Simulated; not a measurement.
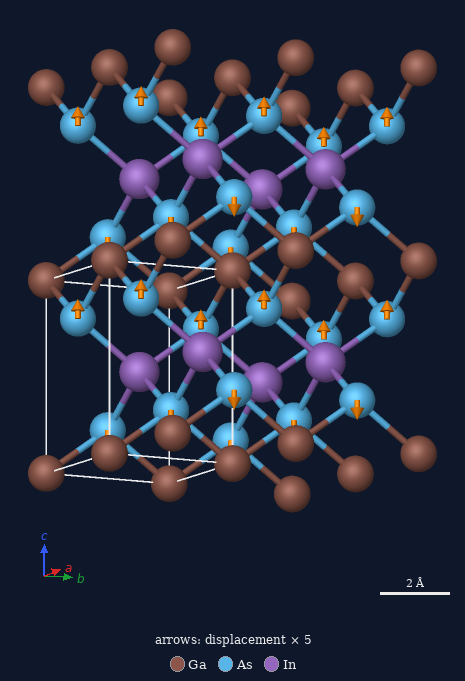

A relaxation of solid InGaAs₂ (a generated structure, set up in P-4m2). The starting structure is drawn; orange arrows show the displacements (the part carried along by the change of the cell is left out), 5 times their true length.

The picture is a ball-and-stick view of the cell of the calculation, repeated 2 × 2 × 2 with one cell outlined, seen from a free direction.

Computed with DFT, PBE, plane waves, PAW. Settings: plane-wave cutoff 420 eV; k-point mesh 6 × 6 × 4; occupations fermi dirac; smearing width 0.02 eV; no spin polarisation; cell and atoms relaxed; force threshold 0.005 eV/Å.

Q: Atoms of which element are displaced furthest, and by how much?

A: Arsenic: up to 0.12 Å, against 0.00 Å for indium.

Q: What happened in the run?

A: The largest moves relative to the cell, 0.12 Å, are those of As atoms. In and Ga stay in place. The drawn cell changes as follows: a = b 4.042 → 4.214 Å (+4.3 %), c 5.717 → 5.989 Å (+4.8 %); the volume changes by +13.9 %. Near-neighbour distances that change, for instance: As–In 2.475 → 2.654 Å, As–Ga 2.475 → 2.519 Å. Among the angles between lasting bonds that change: As–In–As 109.5° → 105.1°, In–As–In 109.5° → 105.1°, Ga–As–Ga 109.5° → 113.5°. The space group stays P-4m2 (No. 115). After 4 accepted moves (5 points after the start) the energy has fallen by 0.546 eV per cell of the calculation. Largest force component: 1.7 eV/Å at the start, 0.00051 eV/Å at the end. The pressure goes from 10.44 to 0.01 GPa. The SCF was repeated once at an unchanged geometry on a basis and grid sized afresh for the cell, which shifted the energy by 3.0 meV per cell of the calculation at most.

Cost: the PBE relaxation behind this (4 atoms in its input) took 33 s of wall time on 2 threads of Arm Neoverse V1. The command was `dft run input.yaml --threads 2 --pin off --max-ram 2211MiB --backend cpu --events-out ev --progress --plain --runs-dir out`. The host was shared, so the time is rough. The program was a development build.
